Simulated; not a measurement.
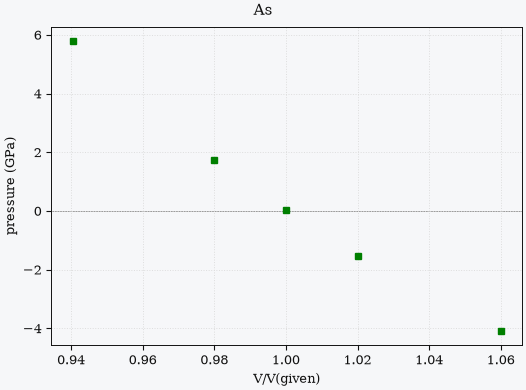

The figure shows the pressure against V/V(given) for As, space group Pm-3m (No. 221).

Cell as given: a = 2.729 Å, b = 2.729 Å, c = 2.729 Å, α = 90.00°, β = 90.00°, γ = 90.00°; 1 atom.

Computed with an electronic-structure code: periodic Kohn-Sham DFT of a crystal at fixed atoms, scaled to the stated factor times the given cell; pressure positive in compression. Level: PBE.

method frozen-core PAW; relativity scalar; k mesh 13×13×13; occupations Fermi–Dirac; smearing width 0.03 eV; wave cutoff 420 eV; PAW set soft_2.

V(given) is 20.33 Å³/atom.

How does the pressure vary with V/V(given)?

It falls from 5.786 GPa at V/V(given) 0.941 to −4.074 GPa at 1.060, and changes sign near 1.000.

What does the calculation give for the volume at zero pressure from a fit of the pressures?

20.3 Å³/atom.

The computed values:

| V/V(given) | pressure (GPa) |
| --- | --- |
| 0.941 | 5.786 |
| 0.980 | 1.753 |
| 1.000 | 0.023 |
| 1.020 | −1.517 |
| 1.060 | −4.074 |

Run times: 5 timed runs behind this took 2.4 to 6.4 s of wall time each (median 2.6 s), on one thread of Arm Neoverse V1. Launch command: `dft run input.yaml --threads 1 --pin off --max-ram 2048MiB --backend cpu --events-out ev --progress --plain --runs-dir out`. The hosts were shared with other jobs. The program was a development build.
